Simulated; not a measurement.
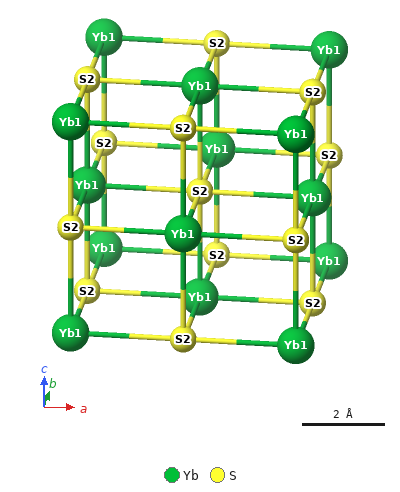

**Figure 1.** The structure as given in the input (ball-and-stick view of the cell 4 times as large as that of the calculation, set on its symmetry axes, seen at an oblique angle; atoms are numbered from 1 in the order of the input). Near neighbours in the crystal (not all of them lie inside the picture): Yb has 6 S at 2.79 Å; S has 6 Yb at 2.79 Å.

**Band-structure calculation of YbS**

System: YbS (Fm-3m, 2 atoms in the cell).
Method: DFT, PBE, PAW with the program's default frozen-core files, scalar-relativistic, no spin polarisation.

It belongs to a series of runs on one base structure; here: PAW files in place of LAPW. Figures and captions count atoms from 1; the log counts them from 0 in places.

### The program's output
```
Yb: projections on atomic orbitals take those of the free atom [Kr 4d10] 4f14 5s2 5p6 5d0 6s2, of charge +0.00 (hamiltonian.pseudopotentials.projection_atoms); the dataset's partial waves leave at most 1.5e-4 of an orbital's norm unspanned inside its sphere
Yb: output.efg is read without spin–orbit coupling, which moves field gradients at and beside such atoms by some per cent and up to a factor of two; PAW files take it under magnetization.noncollinear and magnetization.spin_orbit
Engine: dft, aarch64-unknown-linux-gnu
Pseudopotentials: kind: paw
Pseudopotential: Yb, paw, valence charge 24, recommended cutoff 420 eV (normal), Yb.paw
Pseudopotential: S, paw, valence charge 6, recommended cutoff 420 eV (normal), S.paw
Functional definition: PBE
  parameter kappa = 0.804
  parameter beta = 0.06672455060314922
  exchange = pbe_x(kappa = kappa, mu = beta*pi^2/3)
  correlation = pbe_c(beta = beta)
Crystal: 2 atoms, lattice volume = 43.452 Å³
Basis set: ecut = 420 eV, 869 PW (Γ), exchange–correlation on 54×54×54 points (8 copies of the dense FFT grid, shifted against one another)
Bands: 19, of which v1, the nominal top of the filled ones, is band 15 counted from 1 (14 counted from 0)
Symmetry: 48 space group operations
Space group: Fm-3m (ITA 225), of the structure as read, at distance tolerance 3.5e-5 Å
k-points: 84 of 2197
Non-local potential: Yb, projectors of the file, l = 0: 3, l = 1: 2, l = 2: 2, l = 3: 3
Non-local potential: S, projectors of the file, l = 0: 2, l = 1: 2, l = 2: 2
PAW form: soft (Blöchl's): semilocal exchange-correlation on the pseudo side does not see the compensation charge
PAW one-centre angular grid: Yb, 590 points (default); XC on 64 Gauss nodes
PAW one-centre angular grid: S, 110 points (default); XC on 64 Gauss nodes
Initial density: superposition of atomic densities (neutral atoms: chi_scale 0, normalization atom), corrected by the library's trained network
Initial wavefunctions: pseudopotential atomic-orbital guess
Functional: x = pbe(κ = 0.804, μ = 0.2195149727645171), c = pbe(β = 0.06672455060314922)
SCF iter   1: F=—  HF=-14701.344948 eV  |F-HF|=—  |Δ(HF+E_count)|=         —  Δρ=2.23e-3  dr2=1.85e-3  ethr=1.77e-3  ⟨swp⟩=5.7  Hψ=7957  notcnv=0
preconditioner: auto → Kerker (q_TF=auto, 2.565 Å⁻¹)  [metal: Δε(μ)=0.017 eV  Ē_g=10.765 eV  σ=0.080 eV  W_gap=0.05  n_scr=14 (ndim 8)  ℏωp=29.8 eV  f_vac=0.000  D(μ)=1.15/eV (n_scr^D=8)]
SCF iter   2: F=—  HF=-14701.341242 eV  |F-HF|=—  |Δ(HF+E_count)|=   3.71e-3  Δρ=4.80e-4  dr2=1.29e-4  ethr=6.15e-6  ⟨swp⟩=2.6  Hψ=3915  notcnv=0
SCF iter   3: F=—  HF=-14701.341005 eV  |F-HF|=—  |Δ(HF+E_count)|=   2.37e-4  Δρ=5.24e-4  dr2=1.42e-4  ethr=4.31e-7  ⟨swp⟩=2.4  Hψ=2900  notcnv=0
SCF iter   4: F=—  HF=-14701.340765 eV  |F-HF|=—  |Δ(HF+E_count)|=   2.41e-4  Δρ=3.77e-4  dr2=7.28e-5  ethr=4.31e-7  ⟨swp⟩=2.0  Hψ=2475  notcnv=0
SCF iter   5: F=—  HF=-14701.340758 eV  |F-HF|=—  |Δ(HF+E_count)|=   6.32e-6  Δρ=6.12e-5  dr2=3.05e-6  ethr=2.43e-7  ⟨swp⟩=2.8  Hψ=2825  notcnv=0
SCF iter   6: F=—  HF=-14701.340757 eV  |F-HF|=—  |Δ(HF+E_count)|=   8.59e-7  Δρ=3.80e-5  dr2=5.98e-7  ethr=1.02e-8  ⟨swp⟩=2.4  Hψ=3104  notcnv=0
SCF iter   7: F=—  HF=-14701.340757 eV  |F-HF|=—  |Δ(HF+E_count)|=   4.80e-7  Δρ=1.70e-5  dr2=1.13e-7  ethr=1.99e-9  ⟨swp⟩=2.0  Hψ=2742  notcnv=0
SCF iter   8: F=-14701.340757 eV  HF=-14701.340757 eV  |F-HF|=2.59e-8  |Δ(HF+E_count)|=   9.88e-8  Δρ=3.22e-6  dr2=4.28e-9  ethr=3.33e-10  ⟨swp⟩=10.8  Hψ=13656  notcnv=0
SCF 1 converged in 8 iterations: F = -14701.340757 eV  dr2 = 4.28e-9
  greatest PAW one-centre occupation: 0.996 electrons in one spin orbital (limit 2), on the Yb atom at site 0 (counted from 0), in its partial waves of l = 0
```

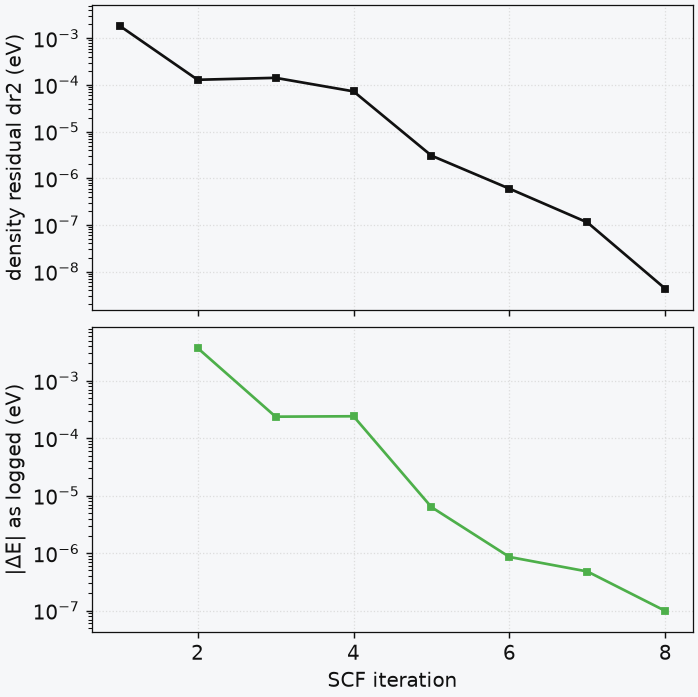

**Figure 2.** Convergence of the self-consistent field: density residual dr2 and size of the energy change against the SCF iteration. The residual falls almost steadily, with no more than small rises.

```
NSCF: frozen V_eff on 99 k-points
SCF converged after 8 iterations
Free energy (F): -14701.340757 eV
Harris-Foulkes:  -14701.340757 eV  (|F-HF|=2.59e-8)
Internal energy: -14701.300791 eV  (E = F + TS)
E sigma→0 (E₀):  -14701.320774 eV
Entropy (-TS):   -0.039965 eV (-19.983 meV/atom)
Fermi energy:    12.856538 eV
--- Per-component energies (eV) ---
  E_band       = 78.561269
  E_kinetic    = 466.785336
  E_local      = -6220.661708  (includes V_loc(G=0)·N_el)
  E_nonlocal   = 574.463780
  E_hartree    = 2718.971903
  E_xc         = -263.644785
  E_vxc        = -295.130671  (∫ρ·V_xc dr)
  E_paw        = -7952.299398  (= ΣΔE_a)
  E_vpaw       = 115.154859  (= ΣTr[D̂ρ^β])
  E_aug_tail   = 0.000004  (compensation charges beyond the density's cutoff)
  E_ewald      = -4024.915922
  E_smearing   = -0.039965  (= −TS)
  E_closure    = -0.000000  (closes the sum)
  Σ components = -14701.340757   (vs F -14701.340757, Δ=0.00e0)
--- Forces (eV/Å), atoms counted from 1 ---
  atom   1  Yb     0.00000000     0.00000000     0.00000000
  atom   2  S      0.00000000    -0.00000000     0.00000000
  max |Σ_I F_I| component: 4.73e-30 eV/Å
--- Stress (GPa, compression-positive) ---
        0.034264       0.000000       0.000000
        0.000000       0.034264       0.000000
        0.000000       0.000000       0.034264
  P = ⅓ Tr σ = 0.0343 GPa (0.343 kbar)
--- PAW observables at the nuclei: V_zz in 10²¹ V/m², potentials from the cell's mean, atoms counted from 1 ---
  atom   1  Yb V_zz =    +0.000000   η = 0.0000   by run symmetry: forbidden
            electrostatic potential = -13561.125144 V   contact ρ = 6428911.055720 e/Å³
  atom   2  S  V_zz =    -0.000000   η = 0.0000   by run symmetry: forbidden
            electrostatic potential = -1638.366263 V   contact ρ = 19763.995514 e/Å³
--- Band table (eV; the first three rows and the last of 84) ---
  k-point 0: bands = ["-38.7381", "-11.0676", "-11.0676", "-11.0676", "-1.5271", "9.9233", "9.9233", "9.9233", "12.3347", "12.4530", "12.4530", "12.4530", "12.7336", "12.7336", "12.7336", "14.1265", "14.3681", "14.3681", "14.3681"]
  k-point 1: bands = ["-38.7377", "-11.0844", "-11.0689", "-11.0689", "-1.4672", "9.6252", "9.8286", "9.8286", "12.3331", "12.4440", "12.4440", "12.4532", "12.6485", "12.6783", "12.6783", "14.3045", "14.5030", "14.5030", "14.6239"]
  k-point 2: bands = ["-38.7365", "-11.1303", "-11.0725", "-11.0725", "-1.2976", "8.9308", "9.5858", "9.5858", "12.3278", "12.4219", "12.4219", "12.4538", "12.5409", "12.5770", "12.5770", "14.3887", "14.8616", "14.8616", "15.5242"]
  k-point 83: bands = ["-38.7280", "-11.2279", "-11.2053", "-11.1598", "-0.5787", "8.0402", "8.4652", "8.4735", "12.3365", "12.3467", "12.3919", "12.3933", "12.4147", "12.4416", "12.4710", "14.9818", "15.6702", "16.4747", "18.2432"]
--- Löwdin populations: 2 sites ---
  site symbol       q [e]
     0     Yb     23.8979
     1      S      6.0593
  spilling = 0.001428 (of n_electrons = 30.000000)
--- Bader charges: 2 sites ---
  site symbol  charge [e]  shift [e]
     0     Yb      1.4839     0.0001
     1      S     -1.4839     0.0001
  estimated error of the sums over rays = 4.4e-4 e
```

### File bader_charges.tsv
```
# site	symbol	x_ang	y_ang	z_ang	partial_charge_e	electrons	volume_ang3	relative_density_drop	shared_charge_e	partial_wave_shift_e
# quadrature_error_electrons = 4.4e-4
0	Yb	0.0000	0.0000	0.0000	1.48392	68.51608	15.95	-	1.48392	0.00006
1	S	2.7904	2.7904	2.7904	-1.48392	17.48392	27.50	-	-1.48392	0.00006
```

### File populations.tsv
```
# site	symbol	l	j	q
# orbitals = lowdin
# n_electrons = 30.000000
# spilling = 0.001428
# projection_atom_Yb: [Kr 4d10] 4f14 5s2 5p6 5d0 6s2
0	Yb	0_5S	-	1.957785
0	Yb	0_6S	-	0.340533
0	Yb	1_5P	-	5.980508
0	Yb	2_5D	-	1.840190
0	Yb	3_4F	-	13.778867
1	S	0_3S	-	1.473361
1	S	1_3P	-	4.585923
```

### File rho_z.tsv
```
# z_ang	rho[e/angstrom^3]
# format = dft-planar-average/11
# lattice	0.000000000	2.790350627	2.790350627
# lattice	2.790350627	0.000000000	2.790350627
# lattice	2.790350627	2.790350627	0.000000000
# sites	2
# site	70	0.000000000	0.000000000	0.000000000
# site	16	2.790350627	2.790350627	2.790350627
0.000000	1.989410e0
0.146154	1.860673e0
0.292308	1.528932e0
0.438461	1.121113e0
0.584615	7.597413e-1
0.730769	5.081280e-1
0.876923	3.676616e-1
1.023076	3.078196e-1
1.169230	2.945605e-1
1.315384	3.020833e-1
1.461538	3.136262e-1
1.607691	3.204739e-1
1.753845	3.213346e-1
1.899999	3.198512e-1
2.046153	3.198512e-1
2.192307	3.213346e-1
2.338460	3.204739e-1
2.484614	3.136262e-1
2.630768	3.020833e-1
2.776922	2.945605e-1
2.923075	3.078196e-1
3.069229	3.676616e-1
3.215383	5.081280e-1
3.361537	7.597413e-1
3.507690	1.121113e0
3.653844	1.528932e0
3.799998	1.860673e0
```

### File v_z.tsv
```
# z_ang	v_es[eV]	v_tot[eV]
# format = dft-planar-average/11
# xc	pbe
# density_cutoff_ev	1680
# datasets	Yb=:simpson_from_first_knot:soft	S=:simpson_from_first_knot:soft
# lattice	0.000000000	2.790350627	2.790350627
# lattice	2.790350627	0.000000000	2.790350627
# lattice	2.790350627	2.790350627	0.000000000
# sites	2
# site	70	0.000000000	0.000000000	0.000000000
# site	16	2.790350627	2.790350627	2.790350627
0.000000	1.952751e0	-8.766408e0
0.146154	2.209893e0	-8.485678e0
0.292308	2.938693e0	-7.686963e0
0.438461	4.020897e0	-6.486609e0
0.584615	5.286330e0	-5.059296e0
0.730769	6.556366e0	-3.605565e0
0.876923	7.646235e0	-2.348834e0
1.023076	8.329880e0	-1.554221e0
1.169230	8.470364e0	-1.365450e0
1.315384	8.156572e0	-1.702496e0
1.461538	7.679069e0	-2.312492e0
1.607691	7.330874e0	-2.889876e0
1.753845	7.170980e0	-3.292201e0
1.899999	7.116383e0	-3.504996e0
2.046153	7.116383e0	-3.504996e0
2.192307	7.170980e0	-3.292201e0
2.338460	7.330874e0	-2.889876e0
2.484614	7.679069e0	-2.312492e0
2.630768	8.156572e0	-1.702496e0
2.776922	8.470364e0	-1.365450e0
2.923075	8.329880e0	-1.554221e0
3.069229	7.646235e0	-2.348834e0
3.215383	6.556366e0	-3.605565e0
3.361537	5.286330e0	-5.059296e0
3.507690	4.020897e0	-6.486609e0
3.653844	2.938693e0	-7.686963e0
3.799998	2.209893e0	-8.485678e0
```

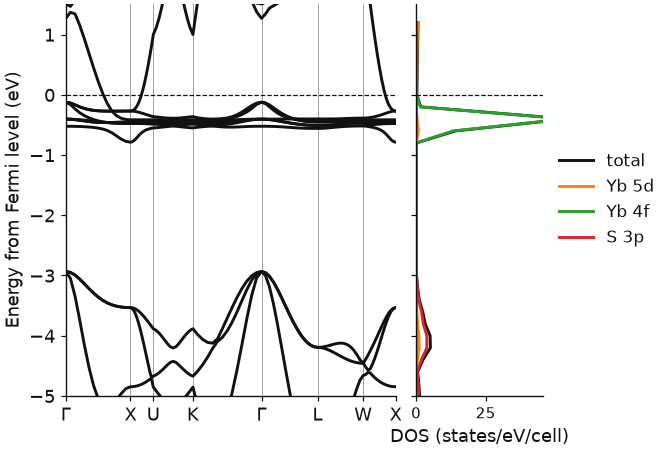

**Figure 3.** Band structure along Γ–X–U–K–Γ–L–W–X and density of states (projected on Löwdin-orthogonalised atomic shells), with energies from the Fermi level. Bands cross the Fermi level: a metal at this level of theory.

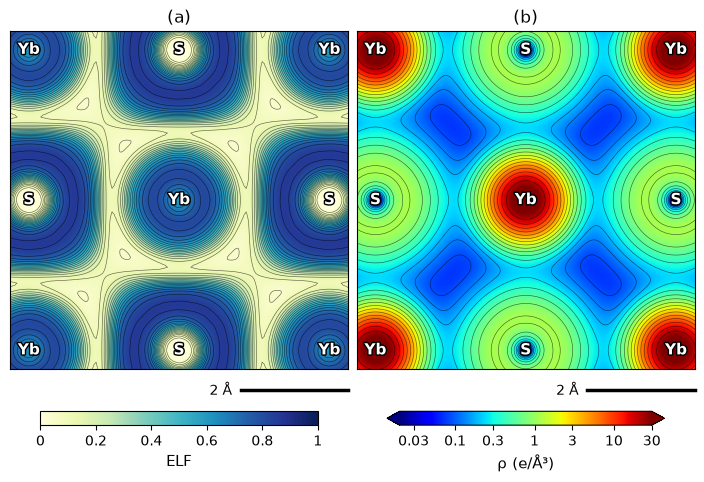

**Figure 4.** (a) ELF; (b) valence electron density on the (100) plane of the conventional cell. The plane passes through Yb and S nuclei. Yb–S (2.79 Å): ρ is about 0.25 e/Å³ halfway; the ELF is about 0.20 at the midpoint (no shared pair; the contact is polar). Away from the nuclei the density in this plane falls to 0.07 e/Å³ at its lowest. The strong features right at Yb lie inside the PAW spheres (semicore, d or f shells) and say nothing about bonding. The fields are those of the smooth PAW valence density.

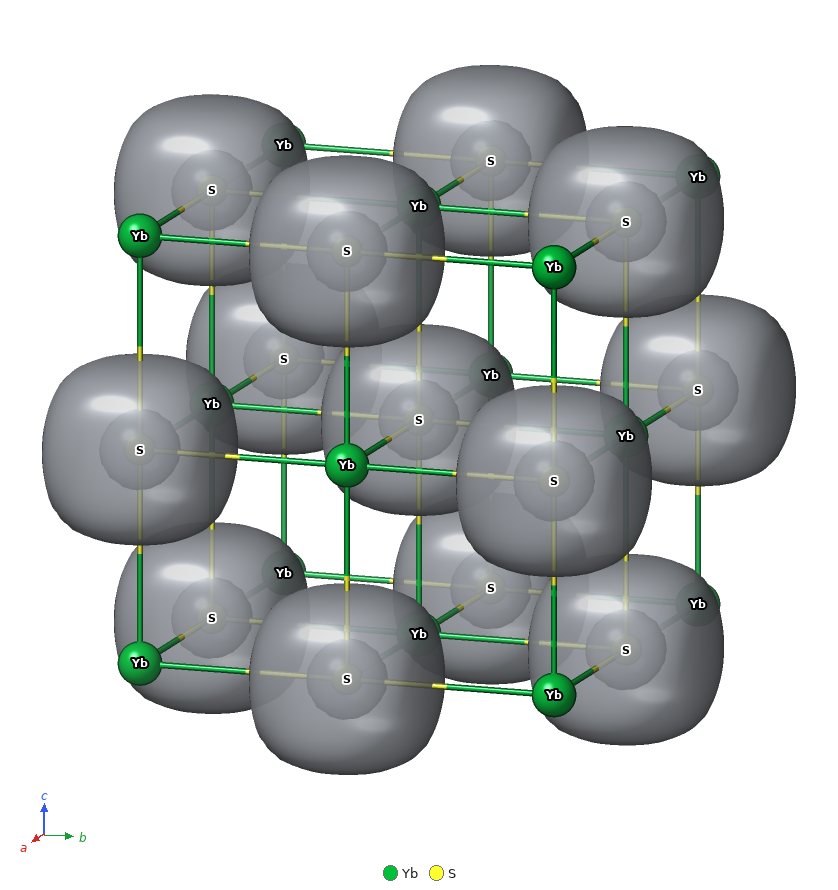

**Figure 5.** Isosurface of the ELF at 0.65 (grey), seen slightly off an axis. Only the valence region is drawn (cores and ρ < 0.01 e/Å³ removed). Sticks mark near contacts. The outline is the cell set on symmetry axes. Profiles from the grid: Yb–S (2.79 Å): the ELF is about 0.20 at the midpoint; a polar contact without a shared pair, in a metal.

This output came from the following input.

### Input
```yaml
crystal:
  lattice:
    - [0.0, 2.7903506274, 2.7903506274]
    - [2.7903506274, 0.0, 2.7903506274]
    - [2.7903506274, 2.7903506274, 0.0]
  atoms:
    - { symbol: Yb, position: [0.0, 0.0, 0.0] }
    - { symbol: S, position: [0.5, 0.5, 0.5] }
kpoints:
  mp_grid: { grid: [13, 13, 13] }
  band_path:
    path:
      - [0.0, 0.0, 0.0]
      - [0.5, 0.0, 0.5]
      - [0.625, 0.25, 0.625]
      - [0.375, 0.375, 0.75]
      - [0.0, 0.0, 0.0]
      - [0.5, 0.5, 0.5]
      - [0.5, 0.25, 0.75]
      - [0.5, 0.0, 0.5]
    npoints: 14
scf:
  occupations: { method: fermi_dirac, width: 0.08 }
hamiltonian:
  xc: pbe
  pseudopotentials: { kind: paw }
output:
  forces: true
  stress: true
  eigenvalues: true
  efg: { contact_densities: true }
  populations: true
  bader: true
  dos: { projected: true, de: 0.2, e_range: [-14, 8] }
  write_density: true
  write_potential: true
  elf: true
  volumetric_format: npy
```

Command:
```bash
dft run input.yaml --threads 1 --pin off --max-ram 2048MiB --backend cpu --events-out ev --progress --plain --runs-dir out
```

### Key numbers

```tsv
quantity	value
outcome	converged
space group (tolerance 0.01 Å)	Fm-3m (225)
electrons treated	30
free energy	−14701.3408 eV
Fermi energy	12.857 eV
pressure	0.03 GPa
field gradient V_zz (10²¹ V/m²)	zero at all sites
electronic character	metal
largest force (length of the vector)	under 0.001 eV/Å
hardware	1 thread of Arm Neoverse V1, 24 GiB of memory available, shared host
wall time	18 s
peak memory	0.42 GiB
```

### Remarks

Warnings of the run: the field gradients leave out spin–orbit coupling.
